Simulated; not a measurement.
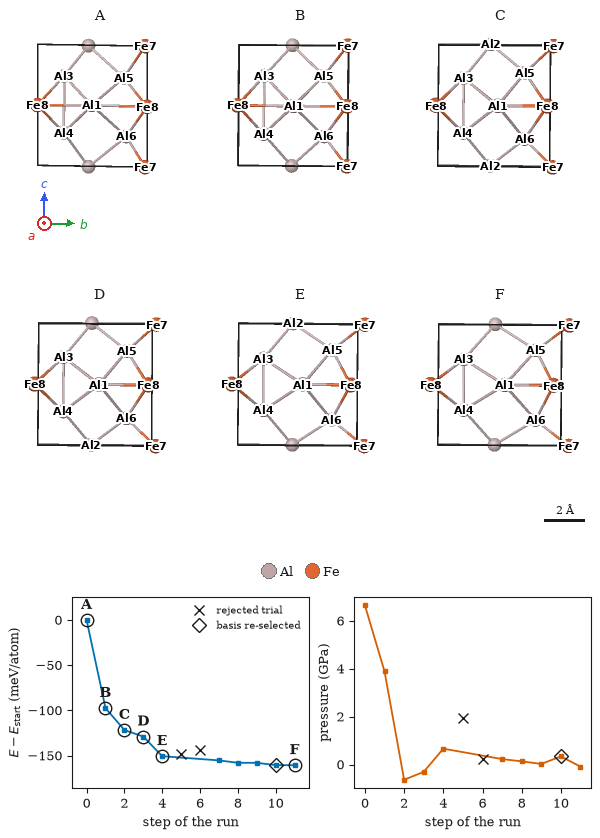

Frames of a relaxation of crystalline Al3Fe (a generated structure, set up in P1) (coarse preliminary run), marked on the history of the run. The picture is a ball-and-stick view of the cell of the calculation, seen along the a axis.

Theory: DFT PBE, scalar-relativistic, plane waves, PAW. (plane-wave cutoff 420 eV; k-point mesh 8 × 4 × 4; occupations gaussian; smearing width 0.2 eV; no spin polarisation; cell and atoms relaxed; force threshold 0.025 eV/Å; at most 60 steps)

Q: Describe the path.

A: The run was cut off at its time limit before it had confirmed the relaxation, so the last structure need not be the relaxed one. The largest move relative to the cell is that of Fe7, 0.53 Å along [1 3 0]. By element the largest moves are Fe 0.53 Å, Al 0.34 Å. Cell: a 3.063 → 2.866 Å (−6.4 %), b 5.623 → 6.306 Å (+12.1 %), c 6.209 → 6.180 Å (−0.5 %), α 90.9° → 90.0°, β 88.7° → 90.0°, γ 90.2° → 90.0°. Volume +4.5 %. Among the contacts that change: Al1–Fe8 2.784 → 3.795 Å, Al2–Fe7 2.914 → 3.795 Å, Al5–Al6 3.194 → 2.602 Å, Al2–Al3 2.397 → 2.798 Å. The space group (tolerance 0.01 Å) goes from P1 (No. 1) to Pmma (No. 51). Over 8 accepted moves (11 points after the start) the energy falls by 161 meV per atom. The largest force component goes from 2.4 to 0.01 eV/Å. The pressure goes from 6.64 to −0.09 GPa. The line search rejected the trial steps at points 5, 6 of the run, counted from 0. At 1 point the geometry stayed and the basis and grid were re-selected for the new cell (energy shift of 2.5 meV per atom at most each time). The run took 9.6 min on 1 thread of Intel(R) Xeon(R) Processor @ 2.50GHz (Skylake/Cascade Lake) (shared host), peak memory 0.49 GiB. From step 0 to 1: Al2 moves most (0.19 Å), volume −0.5 %, energy −97.4 meV per atom. From step 1 to 2: Fe7 moves most (0.20 Å), volume +3.5 %, energy −24.3 meV per atom. From step 2 to 3: Fe7 moves most (0.06 Å), energy −7.2 meV per atom. From step 3 to 4: Fe7 moves most (0.15 Å), volume +0.3 %, energy −21.7 meV per atom. From step 4 to 11: Al6 moves most (0.06 Å), volume +1.2 %, energy −10.0 meV per atom.

```json
{"step": "0", "E − E(0), meV/atom": "0.00", "largest force component, eV/Å": "2.3851", "pressure, GPa": "6.64", "volume, Å³/atom": "13.363", "note": ""}
{"step": "1", "E − E(0), meV/atom": "-97.45", "largest force component, eV/Å": "0.7811", "pressure, GPa": "3.89", "volume, Å³/atom": "13.300", "note": ""}
{"step": "2", "E − E(0), meV/atom": "-121.71", "largest force component, eV/Å": "0.1954", "pressure, GPa": "-0.64", "volume, Å³/atom": "13.763", "note": ""}
{"step": "3", "E − E(0), meV/atom": "-128.95", "largest force component, eV/Å": "0.2215", "pressure, GPa": "-0.31", "volume, Å³/atom": "13.756", "note": ""}
{"step": "4", "E − E(0), meV/atom": "-150.65", "largest force component, eV/Å": "0.2262", "pressure, GPa": "0.66", "volume, Å³/atom": "13.799", "note": ""}
{"step": "5", "E − E(0), meV/atom": "-148.64", "largest force component, eV/Å": "0.4087", "pressure, GPa": "1.93", "volume, Å³/atom": "13.796", "note": "rejected"}
{"step": "6", "E − E(0), meV/atom": "-143.69", "largest force component, eV/Å": "0.5392", "pressure, GPa": "0.25", "volume, Å³/atom": "13.872", "note": "rejected"}
{"step": "7", "E − E(0), meV/atom": "-155.31", "largest force component, eV/Å": "0.1204", "pressure, GPa": "0.23", "volume, Å³/atom": "13.845", "note": ""}
{"step": "8", "E − E(0), meV/atom": "-157.95", "largest force component, eV/Å": "0.0228", "pressure, GPa": "0.13", "volume, Å³/atom": "13.891", "note": ""}
{"step": "9", "E − E(0), meV/atom": "-158.00", "largest force component, eV/Å": "0.0079", "pressure, GPa": "0.02", "volume, Å³/atom": "13.908", "note": ""}
{"step": "10", "E − E(0), meV/atom": "-160.52", "largest force component, eV/Å": "0.0115", "pressure, GPa": "0.34", "volume, Å³/atom": "13.908", "note": "same geometry, new basis"}
{"step": "11", "E − E(0), meV/atom": "-160.65", "largest force component, eV/Å": "0.0101", "pressure, GPa": "-0.09", "volume, Å³/atom": "13.965", "note": ""}
```

Limits of the set-up: an element that often carries a moment was run without spin polarisation.
